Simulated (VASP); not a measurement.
## Molecular dynamics of SiC (part 3 of 5)

SiC (disordered cell, 16 atoms in the cell); Kohn-Sham DFT of a periodic cell, PBE, VASP PAW PBE potentials, recommended, no spin polarisation (VASP 6.6.1); cutoff 520 eV, 3×2×3 k-mesh, Gaussian smearing of 0.1 eV. 

Geometry of the input (Å; fractional positions):
```
5.5030  0.6239  0.4400
0.0570  7.1005  -0.7558
-0.3224  0.5885  5.4389
Si 0.2791  0.2449  0.3863
Si 0.5253  0.7426  0.0002
Si 0.3272  0.9204  0.6212
Si 0.8117  0.8341  0.4328
Si 0.7200  0.1925  0.5593
Si 0.8968  0.9319  0.9000
Si 0.9990  0.5132  0.6232
Si 0.3052  0.4348  0.9759
C  0.2980  0.6143  0.3448
C  0.1786  0.8917  0.2206
C  0.3649  0.0832  0.0061
C  0.0865  0.2006  0.7743
C  0.9331  0.6294  0.0946
C  0.5705  0.5877  0.6118
C  0.6774  0.2325  0.9923
C  0.6503  0.4687  0.2346
```

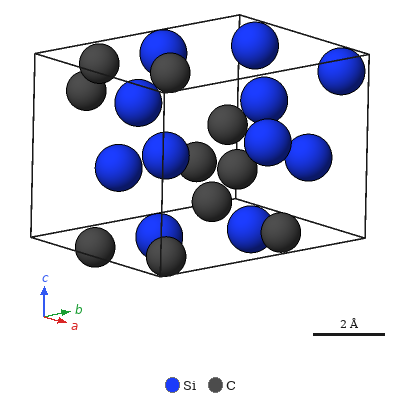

Figure 1. The structure as given in the input (spheres-only view of the cell of the calculation, seen at an oblique angle). An atom can appear more than once, as a periodic image.

## Parts of OUTCAR, continued
```
   k-points           NKPTS =     10   k-points in BZ     NKDIM =     10   number of bands    NBANDS=     46
   number of dos      NEDOS =    301   number of ions     NIONS =     16
   total plane-waves  NPLWV =  95256
   dimension x,y,z NGX =    42 NGY =   54 NGZ =   42
   dimension x,y,z NGXF=    84 NGYF=  108 NGZF=   84
   ions per type =               8   8
   NGX,Y,Z   is equivalent  to a cutoff of  12.57, 12.57, 12.74 a.u.
   NGXF,Y,Z  is equivalent  to a cutoff of  25.14, 25.14, 25.48 a.u.
 SYSTEM =  unknown system
   PREC   = accura    normal or accurate (medium, high low for compatibility)
   ISTART =      0    job   : 0-new  1-cont  2-samecut
   ICHARG =      2    charge: 1-file 2-atom 10-const
   ISPIN  =      1    spin polarized calculation?
   LNONCOLLINEAR =      F non collinear calculations
   LSORBIT =      F    spin-orbit coupling
   LASPH  =      T    aspherical Exc in radial PAW
   ENCUT  =  520.0 eV  38.22 Ry    6.18 a.u.  10.33 13.28 10.19*2*pi/ulx,y,z
   NELM   =    100;   NELMIN=  4; NELMDL= -5     # of ELM steps
   EDIFF  = 0.1E-04   stopping-criterion for ELM
   LREAL  =      T    real-space projection
   EDIFFG = 0.1E-03   stopping-criterion for IOM
   NSW    =     40    number of steps for IOM
   IBRION =      0    ionic relax: 0-MD 1-quasi-New 2-CG
   NFREE  =      0    steps in history (QN), initial steepest desc. (CG)
   ISIF   =      2    stress and relaxation
   ISYM   =      0    0-nonsym 1-usesym 2-fastsym
   POTIM  = 1.0000    time-step for ionic-motion
   TEBEG  =  900.0;   TEEND  = 900.0 temperature during run
   PSTRESS=    0.0 pullay stress
   NELECT =      64.0000    total number of electrons
   NUPDOWN=      -1.0000    fix difference up-down
   EMIN   =  10.00;   EMAX   =-10.00  energy-range for DOS
   EFERMI =   0.00;   METHOD = LEGACY
   ISMEAR =     0;   SIGMA  =   0.10  broadening in eV -4-tet -1-fermi 0-gaus
   EFERMI_NEDOS =   21; number of points for ismear=-14 and -15
   IALGO  =     68    algorithm
   IMIX   =      4    mixing-type and parameters
     AMIX     =   0.40;   BMIX     =  1.00
     AMIX_MAG =   1.60;   BMIX_MAG =  1.00
  volume/ion in A,a.u.               =      13.50        91.08
  Fermi-wavevector in a.u.,A,eV,Ry     =   1.091483  2.062604 16.209095  1.191335
  Thomas-Fermi vector in A             =   2.227729
   LORBIT       =      0    0 simple, 1 ext, 2 COOP (PROOUT), +10 PAW based schemes
   GGA     = PE    functional components
   LHFCALC =     F    Hartree Fock is set to
   AEXX    =    0.0000 exact exchange contribution
   IVDW    =     0    specifies the selected vdW correction
   LEPSILON=     F    determine dielectric tensor
   LRPA    =     F    only Hartree local field effects (RPA)
 molecular dynamics for ions
 non-spin polarized calculation
 RMM-DIIS sequential band-by-band and
 Gauss-broadening in eV      SIGMA  =   0.10
  energy-cutoff  :      520.00
  volume of cell :      215.95
 maximum number of plane-waves:      5832
 NGX is ok and might be reduce to    42
   NGX = 21   NGY = 27   NGZ = 21

--------------------------------------- Ionic step        1  -------------------------------------------

 number of electron      64.0000000 magnetization

 Free energy of the ion-electron system (eV)
  ---------------------------------------------------
  ext. energy  EPLUGINS =         0.00000000
  ---------------------------------------------------
  free energy    TOTEN  =       -82.52096447 eV

  energy without entropy =      -82.49240186  energy(sigma->0) =      -82.50668316

------------------------ aborting loop because EDIFF is reached ----------------------------------------

  FORCE on cell =-STRESS in cart. coord.  units (eV):
  Direction    XX          YY          ZZ          XY          YZ          ZX
  --------------------------------------------------------------------------------------
  -------------------------------------------------------------------------------------
  Total      -27.8642274    -26.7674111    -27.1021692      3.3377129     -2.9256803     -0.5169090
  in kB     -206.7301833   -198.5926871   -201.0763233     24.7631481    -21.7061972     -3.8350493
  external PRESSURE =    -202.1330646 kB  Pullay stress =       0.0000000 kB

 VOLUME and BASIS-vectors are now :
 -----------------------------------------------------------------------------
  energy-cutoff  :      520.00
  volume of cell :      215.95
      direct lattice vectors                 reciprocal lattice vectors
     5.503010000  0.623884000  0.439950000     0.180893667 -0.000307821  0.010756650
     0.057024000  7.100507000 -0.755774000    -0.014514382  0.139256335 -0.015926837
    -0.322420000  0.588451000  5.438949000    -0.016649129  0.019375387  0.180775830

 POSITION                                       TOTAL-FORCE (eV/Angst)
 -----------------------------------------------------------------------------------
      1.42514      2.14029      2.03875         0.232933     -0.723422      0.440131
      2.93291      5.60060     -0.32917         0.184505     -0.115523      0.138568
      1.65255      7.10502      2.82689        -0.553522      0.476553     -0.287597
      4.37488      6.68328      2.08070         0.456458     -0.373885     -0.194177
      3.79305      2.14511      3.21327        -0.400246      0.764156      0.554288
      4.69787      7.70622      4.58538         0.772037      0.448568      0.729632
      5.32587      4.63392      3.44125        -0.317209     -0.063391      0.095869
      1.38963      3.85183      5.11335        -0.178815     -0.104693      0.192152
      1.56374      4.75071      1.54238         0.537939     -0.191281      0.699751
      0.96264      6.57249      0.60442         0.596914     -0.049315      0.195684
      2.01059      0.82234      0.13092        -0.356670      0.804715      0.103158
      0.23770      1.93408      4.09757         1.266110     -0.509294     -0.390373
      5.14043      5.10686      0.44918        -1.581730     -0.175201      0.004191
      2.97592      4.88898      3.13456         0.102370      0.510357     -0.543987
      3.42103      2.65759      5.51908        -1.329507     -0.909338     -0.744272
      3.52968      3.87173      1.20764         0.570448      0.223075     -0.972885
 -----------------------------------------------------------------------------------
    total drift:                                0.002014      0.012082      0.020132

  FREE ENERGIE OF THE ION-ELECTRON SYSTEM (eV)
  ---------------------------------------------------
  free  energy   TOTEN  =       -82.5209644663 eV

  energy  without entropy=      -82.4924018600  energy(sigma->0) =      -82.50668316

  ENERGY OF THE ELECTRON-ION-THERMOSTAT SYSTEM (eV)
  ---------------------------------------------------
% ion-electron   TOTEN  =       -82.520964  see above
  kinetic energy EKIN   =         1.741142
  kin. lattice  EKIN_LAT=         0.000000  (temperature  898.00 K)
  nose potential ES     =         0.000000
  nose kinetic   EPS    =         0.000000
  ---------------------------------------------------
  total energy   ETOTAL =       -80.779823 eV

--------------------------------------- Ionic step        2  -------------------------------------------

 number of electron      64.0000000 magnetization

------------------------ aborting loop because EDIFF is reached ----------------------------------------

  FORCE on cell =-STRESS in cart. coord.  units (eV):
  Direction    XX          YY          ZZ          XY          YZ          ZX
  --------------------------------------------------------------------------------------
  -------------------------------------------------------------------------------------
  Total      -27.8182205    -26.7907342    -27.1925482      3.2149697     -2.9432631     -0.4379082
  in kB     -206.3888490   -198.7657258   -201.7468631     23.8524924    -21.8366481     -3.2489272
  external PRESSURE =    -202.3004793 kB  Pullay stress =       0.0000000 kB

 VOLUME and BASIS-vectors are now :
 -----------------------------------------------------------------------------
  energy-cutoff  :      520.00
  volume of cell :      215.95
      direct lattice vectors                 reciprocal lattice vectors
     5.503010000  0.623884000  0.439950000     0.180893667 -0.000307821  0.010756650
     0.057024000  7.100507000 -0.755774000    -0.014514382  0.139256335 -0.015926837
    -0.322420000  0.588451000  5.438949000    -0.016649129  0.019375387  0.180775830

 POSITION                                       TOTAL-FORCE (eV/Angst)
 -----------------------------------------------------------------------------------
      1.41976      2.13363      2.04180         0.234125     -0.701619      0.466321
      2.92851      5.60390     -0.32816         0.183916     -0.093193      0.161828
      1.66022      7.09618      2.82114        -0.528585      0.426701     -0.302008
      4.37254      6.68810      2.08402         0.450101     -0.390568     -0.198167
      3.79005      2.13630      3.21718        -0.409810      0.790621      0.551496
      4.70479      7.71231      4.58170         0.781141      0.447376      0.744139
      5.32560      4.64411      3.44962        -0.335629     -0.062943      0.094054
      1.39403      3.84359      5.11132        -0.135003     -0.118455      0.192877
      1.56256      4.75336      1.52780         0.511690     -0.218714      0.634420
      0.96750      6.57541      0.59665         0.606415     -0.048032      0.187646
      2.01207      0.83208      0.13598        -0.330822      0.814581      0.110192
      0.23633      1.93141      4.09091         1.259296     -0.506565     -0.416280
      5.14155      5.10419      0.45077        -1.611670     -0.214542      0.001423
      2.96182      4.89171      3.13989         0.098298      0.547260     -0.488502
      3.41385      2.66366      5.51245        -1.392529     -0.888682     -0.729585
      3.53761      3.87200      1.21212         0.610413      0.211206     -0.988805
 -----------------------------------------------------------------------------------
    total drift:                               -0.008653     -0.005567      0.021050

  FREE ENERGIE OF THE ION-ELECTRON SYSTEM (eV)
  ---------------------------------------------------
  free  energy   TOTEN  =       -82.5230156717 eV

  energy  without entropy=      -82.4935196320  energy(sigma->0) =      -82.50826765

  ENERGY OF THE ELECTRON-ION-THERMOSTAT SYSTEM (eV)
  ---------------------------------------------------
% ion-electron   TOTEN  =       -82.523016  see above
  kinetic energy EKIN   =         1.743200
  kin. lattice  EKIN_LAT=         0.000000  (temperature  899.06 K)
  nose potential ES     =         0.000000
  nose kinetic   EPS    =         0.000000
  ---------------------------------------------------
  total energy   ETOTAL =       -80.779816 eV

--------------------------------------- Ionic step        3  -------------------------------------------

 number of electron      64.0000000 magnetization

------------------------ aborting loop because EDIFF is reached ----------------------------------------

  FORCE on cell =-STRESS in cart. coord.  units (eV):
  Direction    XX          YY          ZZ          XY          YZ          ZX
  --------------------------------------------------------------------------------------
  -------------------------------------------------------------------------------------
  Total      -27.7534776    -26.8129693    -27.2932747      3.0744814     -2.9592059     -0.3549286
  in kB     -205.9085082   -198.9306926   -202.4941725     22.8101820    -21.9549306     -2.6332847
  external PRESSURE =    -202.4444578 kB  Pullay stress =       0.0000000 kB

 VOLUME and BASIS-vectors are now :
 -----------------------------------------------------------------------------
  energy-cutoff  :      520.00
  volume of cell :      215.95
      direct lattice vectors                 reciprocal lattice vectors
     5.503010000  0.623884000  0.439950000     0.180893667 -0.000307821  0.010756650
     0.057024000  7.100507000 -0.755774000    -0.014514382  0.139256335 -0.015926837
    -0.322420000  0.588451000  5.438949000    -0.016649129  0.019375387  0.180775830

 POSITION                                       TOTAL-FORCE (eV/Angst)
 -----------------------------------------------------------------------------------
      1.41447      2.12674      2.04502         0.239026     -0.675582      0.493504
      2.92417      5.60717     -0.32710         0.182579     -0.073475      0.182173
      1.66771      7.08750      2.81529        -0.502938      0.372726     -0.317562
      4.37036      6.69278      2.08728         0.443589     -0.408452     -0.201655
      3.78691      2.12777      3.22127        -0.421178      0.817660      0.549659
      4.71198      7.71855      4.57827         0.790763      0.448797      0.754399
      5.32522      4.65428      3.45802        -0.352741     -0.061761      0.094027
      1.39839      3.83531      5.10936        -0.089948     -0.131397      0.193494
      1.56178      4.75584      1.51372         0.490281     -0.242098      0.572058
      0.97286      6.57828      0.58903         0.622857     -0.040437      0.177445
      2.01329      0.84247      0.14114        -0.299266      0.838022      0.115078
      0.23598      1.92834      4.08393         1.256046     -0.505057     -0.437410
      5.14138      5.10135      0.45236        -1.650598     -0.256634      0.001522
      2.94781      4.89489      3.14482         0.096260      0.588359     -0.437226
      3.40556      2.66901      5.50524        -1.452545     -0.880170     -0.712845
      3.54602      3.87245      1.21581         0.654714      0.204104     -1.007043
 -----------------------------------------------------------------------------------
    total drift:                                0.006903     -0.005396      0.019617

  FREE ENERGIE OF THE ION-ELECTRON SYSTEM (eV)
  ---------------------------------------------------
  free  energy   TOTEN  =       -82.5395979890 eV

  energy  without entropy=      -82.5088762982  energy(sigma->0) =      -82.52423714

  ENERGY OF THE ELECTRON-ION-THERMOSTAT SYSTEM (eV)
  ---------------------------------------------------
% ion-electron   TOTEN  =       -82.539598  see above
  kinetic energy EKIN   =         1.759701
  kin. lattice  EKIN_LAT=         0.000000  (temperature  907.57 K)
  nose potential ES     =         0.000000
  nose kinetic   EPS    =         0.000000
  ---------------------------------------------------
  total energy   ETOTAL =       -80.779897 eV

[... ionic steps 4 to 37 ...]

--------------------------------------- Ionic step       38  -------------------------------------------

 number of electron      63.9999999 magnetization

------------------------ aborting loop because EDIFF is reached ----------------------------------------

  FORCE on cell =-STRESS in cart. coord.  units (eV):
  Direction    XX          YY          ZZ          XY          YZ          ZX
  --------------------------------------------------------------------------------------
  -------------------------------------------------------------------------------------
  Total        3.9919201     -5.4019800     -4.4704148     -1.7787461     -0.3719919      4.1595949
  in kB       29.6168400    -40.0783519    -33.1668864    -13.1968674     -2.7598814     30.8608530
  external PRESSURE =     -14.5427994 kB  Pullay stress =       0.0000000 kB

 VOLUME and BASIS-vectors are now :
 -----------------------------------------------------------------------------
  energy-cutoff  :      520.00
  volume of cell :      215.95
      direct lattice vectors                 reciprocal lattice vectors
     5.503010000  0.623884000  0.439950000     0.180893667 -0.000307821  0.010756650
     0.057024000  7.100507000 -0.755774000    -0.014514382  0.139256335 -0.015926837
    -0.322420000  0.588451000  5.438949000    -0.016649129  0.019375387  0.180775830

 POSITION                                       TOTAL-FORCE (eV/Angst)
```

The PBE dynamics run behind this (16 atoms in its input) took 27 min of wall time on one MPI rank of Intel Xeon Platinum 8488C (Sapphire Rapids). The command was `mpirun -np 1 vasp_std > vasp.out`. The host was shared, so the time is rough.
